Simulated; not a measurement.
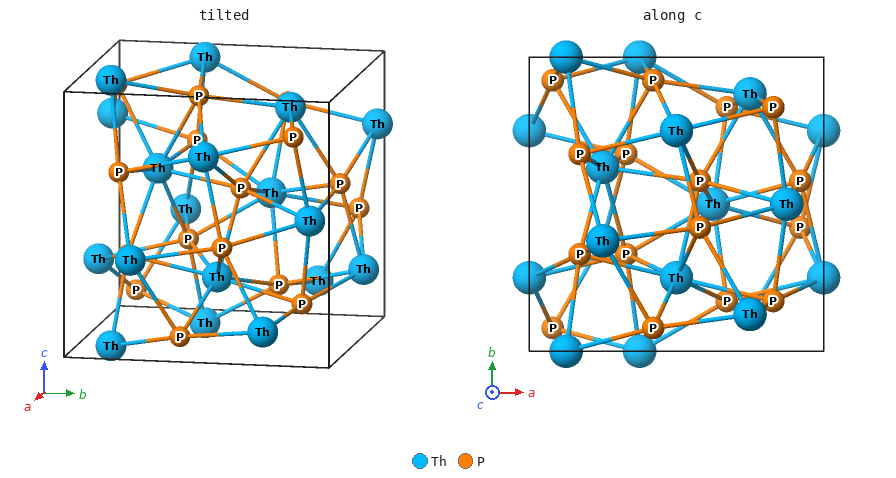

The figure gives a ball-and-stick picture of the atoms, viewed slightly off an axis and along the c axis. The edges of the conventional unit cell are marked.

Connected in the drawing: P–Th up to 3.70 Å (cut-off distances).

Question: Which compound is drawn?

Answer: Th$_{3}$P$_{4}$. The cell holds 12 Th, 16 P, counting shared atoms by their share.

Question: Describe the environment of the P atoms.

Answer: Each P has six Th in a distorted octahedral arrangement.

Question: What kind of network do the bonds form?

Answer: The bonds build a three-dimensional framework.

Provenance: a structure as deposited in the Crystallography Open Database. Earlier steps of the study may have refined or changed the cell and positions. A calculation with the program used it as input.

Time and hardware: the run behind this (14 atoms in its input) needed 2.2 min of wall time on one thread (processor not recorded). The program was a development build.
